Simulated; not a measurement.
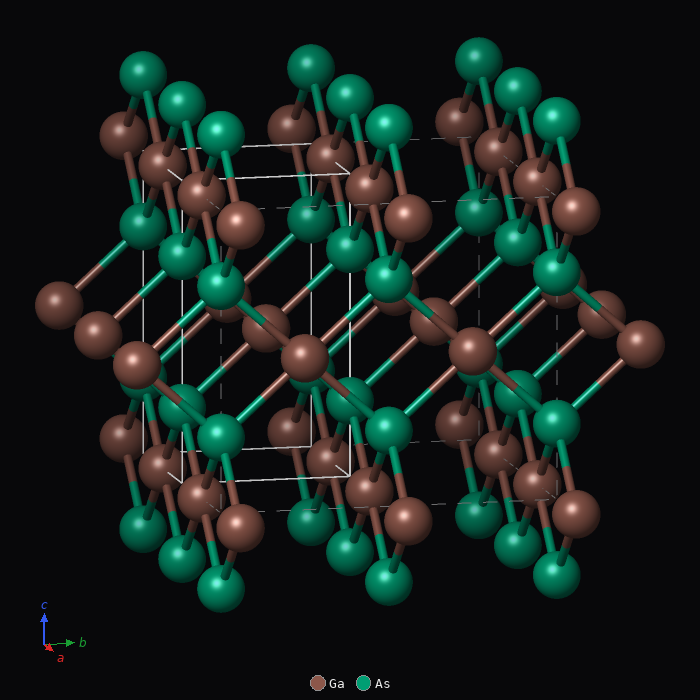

System GaAs (space group P4_2/mmc, No. 131); source of the atomic positions: the end point of a relaxation with the program, DFT PBE, scalar-relativistic, plane waves, PAW; the starting structure was generated, so it need not be a known form of this composition.

Bonds are taken as As–Ga below 2.9 Å. Atoms with one bond or none are removed and atoms with two bonds are replaced by edges, until no such atom is left.

Q: What kind of net remains, and which atoms are its nodes?

A: A binodal (4,4)-connected, three-periodic net: As is a 4-connected node; Ga is a 4-connected node, in the ratio 1:1.

Q: Name the underlying net.

A: It is the pts net, known from cooperite, PtS.

Q: Is the net interpenetrated?

A: It is a single net, without interpenetration.

Q: Give the point symbol of each node (shortest cycle at each angle).

A: As: 4^2.8^4; Ga: 4^2.8^4.

The PBE cell relaxation behind this (4 atoms in its input) needed 2.5 min (wall time) on one thread of AMD EPYC 7R43 (Zen 3), with a peak memory of 0.67 GiB. The host was shared, and the program was a development build.
